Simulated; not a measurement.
# Geometry relaxation of LaF₃ (part 2 of 2)

Continued. System: LaF₃ (P6₃/mmc, 8 atoms in the cell). Method: DFT r2SCAN, scalar-relativistic, plane waves, PAW, no spin polarisation; cutoff 500 eV, 6×6×4 k-mesh, Gaussian smearing of 0.05 eV. It belongs to a series of runs on one base structure; here: volume × 1.040.

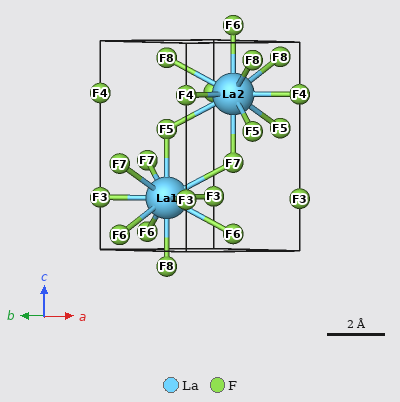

Figure 1. The geometry at step 3 of the log (ball-and-stick view of the cell of the calculation, seen at an oblique angle; bonded neighbours outside the cell are drawn too; atoms are numbered from 1 in the order of the input).

Output, continued
```
  k-point 0: bands = ["-24.6155", "-24.5341", "-16.4566", "-16.4258", "-16.0595", "-15.8601", "-15.5316", "-15.3623", "-7.6562", "-7.6562", "-7.6395", "-7.5901", "-7.5901", "-7.1424", "2.0294", "2.0294", "2.1987", "2.1987", "2.3810", "3.1373", "3.3292", "3.3292", "3.3294", "3.6828", "4.3190", "4.3190", "4.4904", "4.4904", "4.5387", "4.8033", "4.8033", "5.1843", "11.8214", "11.8214", "11.8276", "11.8276", "11.8290", "11.8290", "11.8932", "11.8932"]
  k-point 1: bands = ["-24.6037", "-24.5462", "-16.4567", "-16.4332", "-16.0328", "-15.8959", "-15.4978", "-15.3754", "-7.6466", "-7.6466", "-7.5999", "-7.5999", "-7.5813", "-7.2301", "2.0406", "2.0406", "2.1539", "2.1539", "2.6346", "3.3107", "3.4133", "3.4673", "3.4673", "3.6398", "4.1130", "4.1130", "4.2642", "4.6097", "4.6097", "4.7833", "4.7833", "4.8863", "11.8069", "11.8069", "11.8199", "11.8199", "11.8558", "11.8558", "11.8924", "11.8924"]
  k-point 2: bands = ["-24.5751", "-24.5751", "-16.4485", "-16.4485", "-15.9689", "-15.9689", "-15.4266", "-15.4266", "-7.6233", "-7.6233", "-7.6233", "-7.6233", "-7.4204", "-7.4204", "2.0820", "2.0820", "2.0820", "2.0820", "3.2006", "3.2006", "3.5705", "3.5705", "3.7800", "3.7800", "3.7800", "3.7800", "4.2528", "4.2528", "4.7207", "4.7207", "4.7207", "4.7207", "11.8077", "11.8077", "11.8077", "11.8077", "11.8817", "11.8817", "11.8817", "11.8817"]
  k-point 20: bands = ["-24.4542", "-24.4542", "-16.7550", "-16.7550", "-15.9876", "-15.9876", "-15.5674", "-15.5674", "-7.8806", "-7.8806", "-7.3656", "-7.3656", "-7.2002", "-7.2002", "2.3243", "2.3243", "2.4607", "2.4607", "3.3822", "3.3822", "3.6879", "3.6879", "3.7514", "3.7514", "3.9549", "3.9549", "4.2498", "4.2498", "4.5348", "4.5348", "4.8345", "4.8345", "11.7438", "11.7438", "11.8080", "11.8080", "11.8266", "11.8266", "11.8871", "11.8871"]
--- Relaxed structure (3 steps of the walk, 2 accepted, 1 SCFs on fresh bases) ---
  F+E_penalty+E_count = -17406.33788677 eV   max|allowed force component| = 3.722e-3 eV/Å   (the final SCF, on the basis selected at the relaxed cell)
  cell:  # Å, volume = 114.3690 Å³
    - [4.215032796764759, -2.887295725513846e-11, 0.0]
    - [-2.1075163983573746, 3.6503254797972886, 0.0]
    - [0.0, 0.0, 7.433196887184358]
  atoms:
    - { symbol: La, position: [0.3333333333333333, 0.6666666666666667, 0.24999999999999997] }
    - { symbol: La, position: [0.6666666666666667, 0.3333333333333333, 0.75] }
    - { symbol: F, position: [3.940644181966476e-35, -6.8711596030564785e-37, 0.24999999999999997] }
    - { symbol: F, position: [-5.173964202346242e-35, -3.985272571989815e-36, 0.75] }
    - { symbol: F, position: [0.3333333333333333, 0.6666666666666667, 0.5790886768761472] }
    - { symbol: F, position: [0.6666666666666667, 0.3333333333333333, 0.07908867687614714] }
    - { symbol: F, position: [0.6666666666666667, 0.3333333333333333, 0.4209113231238528] }
    - { symbol: F, position: [0.3333333333333333, 0.6666666666666667, 0.9209113231238528] }
```

Trajectory as extended XYZ (Å, eV, eV/Å), 4 frames, from step=1 to step=4
```
8
Lattice="4.2142 0.0000 0.0000 -2.1071 3.6496 0.0000 0.0000 0.0000 7.4360" Properties=species:S:1:pos:R:3:forces:R:3 step=1 energy=-17406.33756 pressure_GPa=-4.40
La    0.0000    2.4331    1.8590    0.0000   0.0000   0.0000
La    2.1071    1.2165    5.5770    0.0000   0.0000   0.0000
F     0.0000    0.0000    1.8590    0.0000   0.0000   0.0000
F     0.0000    0.0000    5.5770    0.0000   0.0000   0.0000
F     0.0000    2.4331    4.3099    0.0000   0.0000  -0.0381
F     2.1071    1.2165    0.5919    0.0000   0.0000  -0.0381
F     2.1071    1.2165    3.1261    0.0000   0.0000   0.0381
F     0.0000    2.4331    6.8441    0.0000   0.0000   0.0381
8
Lattice="4.2126 0.0000 0.0000 -2.1063 3.6482 0.0000 0.0000 0.0000 7.4418" Properties=species:S:1:pos:R:3:forces:R:3 step=2 energy=-17406.33749 pressure_GPa=-4.32 accepted=F
La    0.0000    2.4321    1.8604    0.0000   0.0000   0.0000
La    2.1063    1.2161    5.5813    0.0000   0.0000   0.0000
F     0.0000    0.0000    1.8604    0.0000   0.0000   0.0000
F     0.0000    0.0000    5.5813    0.0000   0.0000   0.0000
F     0.0000    2.4321    4.3055    0.0000   0.0000   0.0354
F     2.1063    1.2161    0.5846    0.0000   0.0000   0.0354
F     2.1063    1.2161    3.1363    0.0000   0.0000  -0.0354
F     0.0000    2.4321    6.8572    0.0000   0.0000  -0.0354
8
Lattice="4.2150 0.0000 0.0000 -2.1075 3.6503 0.0000 0.0000 0.0000 7.4332" Properties=species:S:1:pos:R:3:forces:R:3 step=3 energy=-17406.33789 pressure_GPa=-4.36
La    0.0000    2.4335    1.8583    0.0000   0.0000   0.0000
La    2.1075    1.2168    5.5749    0.0000   0.0000   0.0000
F     0.0000    0.0000    1.8583    0.0000   0.0000   0.0000
F     0.0000    0.0000    5.5749    0.0000   0.0000   0.0000
F     0.0000    2.4335    4.3045    0.0000   0.0000  -0.0037
F     2.1075    1.2168    0.5879    0.0000   0.0000  -0.0037
F     2.1075    1.2168    3.1287    0.0000   0.0000   0.0037
F     0.0000    2.4335    6.8453    0.0000   0.0000   0.0037
8
Lattice="4.2150 0.0000 0.0000 -2.1075 3.6503 0.0000 0.0000 0.0000 7.4332" Properties=species:S:1:pos:R:3:forces:R:3 step=4 energy=-17406.33789 pressure_GPa=-4.36
La    0.0000    2.4335    1.8583    0.0000   0.0000   0.0000
La    2.1075    1.2168    5.5749    0.0000   0.0000   0.0000
F     0.0000    0.0000    1.8583    0.0000   0.0000   0.0000
F     0.0000    0.0000    5.5749    0.0000   0.0000   0.0000
F     0.0000    2.4335    4.3045    0.0000   0.0000  -0.0037
F     2.1075    1.2168    0.5879    0.0000   0.0000  -0.0037
F     2.1075    1.2168    3.1287    0.0000   0.0000   0.0037
F     0.0000    2.4335    6.8453    0.0000   0.0000   0.0037
```

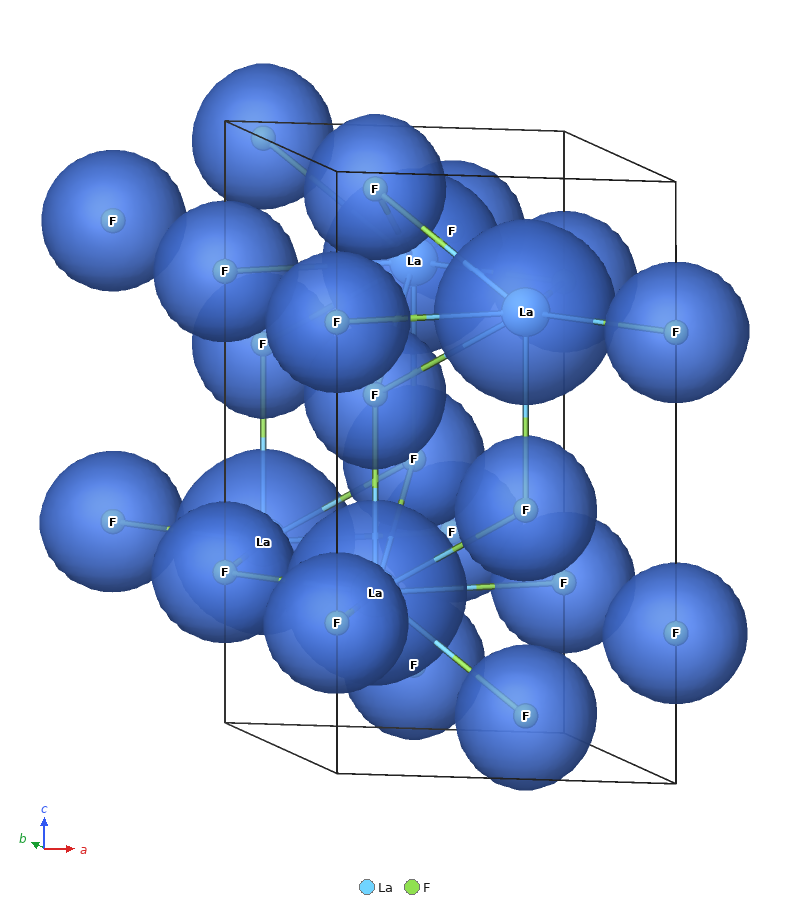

Figure 2. Isosurface of the valence charge density (pseudo) at 0.5 e/Å³ (blue), seen slightly off an axis. Sticks mark near contacts. The outline is the cell set on symmetry axes. At this value the density breaks into separate islands; it holds about 80 % of the electrons treated as valence (semicore included). It is pinched off along the La–F (2.43 Å) and La–F (2.75 Å) contacts. On the grid the lowest density along these lines, outside the cores, is 0.33 e/Å³ (La–F, 2.43 Å) and 0.16 e/Å³ (La–F, 2.75 Å). In a PAW calculation such maps are meaningful between the atoms, not at the nuclei.

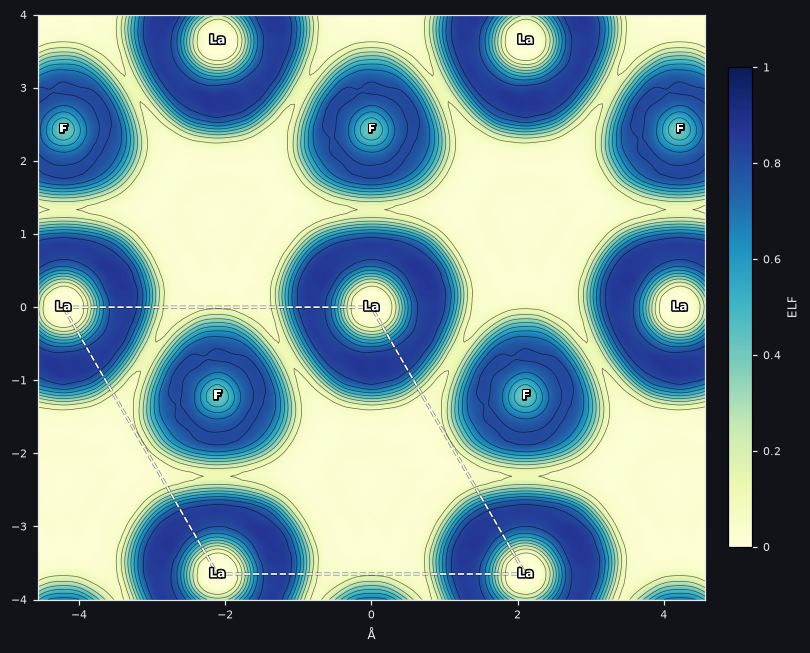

Figure 3. ELF on the (001) plane of the conventional cell. The section cuts through La and F sites. La–F (2.43 Å): the ELF is about 0.20 at the midpoint and 0.10 at its lowest between the atoms, which marks two separate closed shells. The strong features right at La lie inside the PAW spheres (semicore, d or f shells) and say nothing about bonding.

This output came from the following input.

The input
```yaml
crystal:
  lattice:
    - [4.2142335211, 0.0, 0.0]
    - [-2.1071167605, 3.6496332868, 0.0]
    - [0.0, 0.0, 7.4360167293]
  atoms:
    - { symbol: La, position: [0.3333333333, 0.6666666667, 0.25] }
    - { symbol: La, position: [0.6666666667, 0.3333333333, 0.75] }
    - { symbol: F, position: [0.0, 0.0, 0.25] }
    - { symbol: F, position: [0.0, 0.0, 0.75] }
    - { symbol: F, position: [0.3333333333, 0.6666666667, 0.5795965259] }
    - { symbol: F, position: [0.6666666667, 0.3333333333, 0.0795965259] }
    - { symbol: F, position: [0.6666666667, 0.3333333333, 0.4204034741] }
    - { symbol: F, position: [0.3333333333, 0.6666666667, 0.9204034741] }
basis:
  ecutwfc: 500
  ecutrho_ratio: 4
kpoints:
  mp_grid: { grid: [6, 6, 4] }
hamiltonian:
  xc: r2scan
scf:
  occupations: { method: gaussian, width: 0.05 }
output:
  forces: true
  stress: true
  eigenvalues: true
  write_density: true
  write_potential: true
  elf: true
  volumetric_format: npy
relax:
  f_tol: 0.01
  max_steps: 40
  cell: { stress_tol: 0.1, fix: [volume] }
```

Launch command:
```bash
dft run input.yaml --threads 4 --pin off --max-ram 8192MiB --backend cpu --events-out ev --progress --plain --runs-dir out
```

Results in brief

```json
{"quantity": "outcome", "value": "converged"}
{"quantity": "space group (tolerance 0.01 Å)", "value": "P6₃/mmc (194)"}
{"quantity": "electrons treated", "value": "64"}
{"quantity": "free energy", "value": "−17406.3379 eV"}
{"quantity": "Fermi energy", "value": "8.461 eV"}
{"quantity": "gap on the k-point mesh", "value": "6.55 eV"}
{"quantity": "pressure", "value": "−4.36 GPa"}
{"quantity": "final volume", "value": "114.37 Å³"}
{"quantity": "largest force (length of the vector) at the end", "value": "0.004 eV/Å"}
{"quantity": "final cell", "value": "a = 4.215 Å, b = 4.215 Å, c = 7.433 Å, α = 90.00°, β = 90.00°, γ = 120.00°"}
{"quantity": "hardware", "value": "4 threads of Intel Xeon @ 2.90GHz (Ice Lake), 32 GiB of memory available, shared host"}
{"quantity": "wall time", "value": "17 s (CPU time 60 s)"}
{"quantity": "peak memory", "value": "0.79 GiB"}
```
